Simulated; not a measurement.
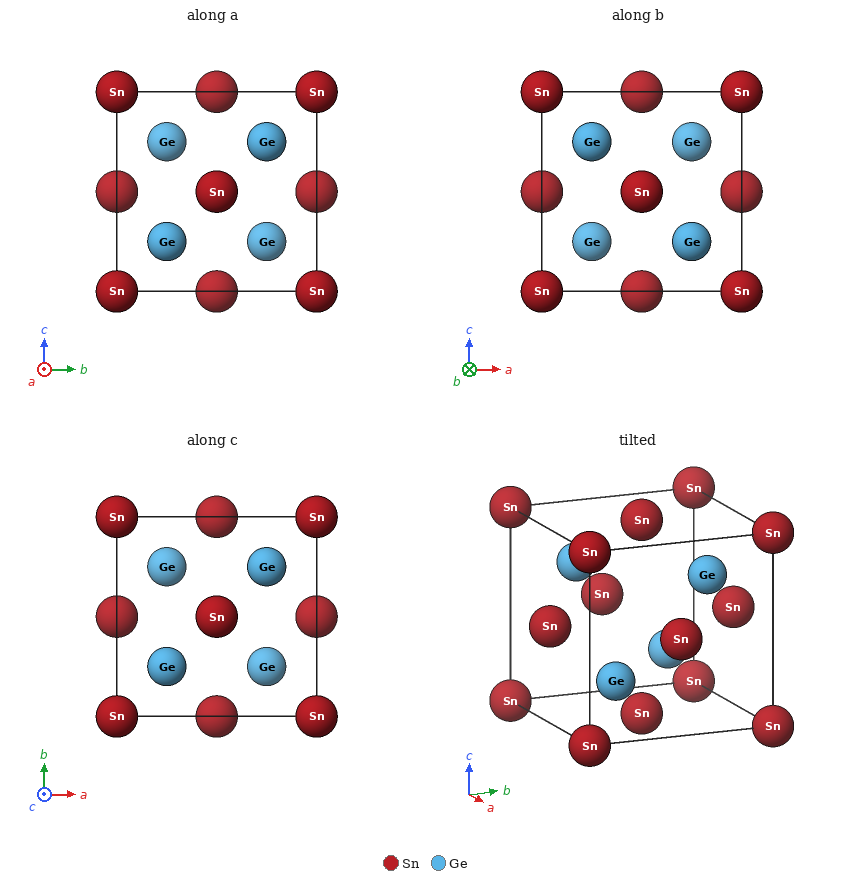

We look at a spheres-only model of the crystal along the a axis, along the b axis, along the c axis and slightly off an axis. The outline marks the conventional unit cell.

Lattice parameters: a = 6.131 Å, b = 6.131 Å, c = 6.131 Å, α = 90.00°, β = 90.00°, γ = 90.00°. Put a along x and b in the xy plane.

> From the views, write a POSCAR file.

```
Sn Ge
1.0
     6.131    0.000    0.000
     0.000    6.131    0.000
     0.000    0.000    6.131
Sn Ge
4 4
Direct
  0.0000 0.0000 0.0000
  0.0000 0.5000 0.5000
  0.5000 0.0000 0.5000
  0.5000 0.5000 0.0000
  0.2500 0.2500 0.7500
  0.2500 0.7500 0.2500
  0.7500 0.2500 0.2500
  0.7500 0.7500 0.7500
```

The cell started as a structure type filled with these elements by a generator (whether the compound takes this form wasn't checked). Earlier steps of the study may have refined or changed the cell and positions. An electronic-structure calculation with the program was run on it.

The PBE0 single point behind this (2 atoms in its input) took 2.4 min of wall time on 2 threads (processor not recorded). The command was `dft run input.yaml --threads 2 --pin off --max-ram 2211MiB --backend cpu --events-out ev --progress --plain --runs-dir out`. The program was a development build.
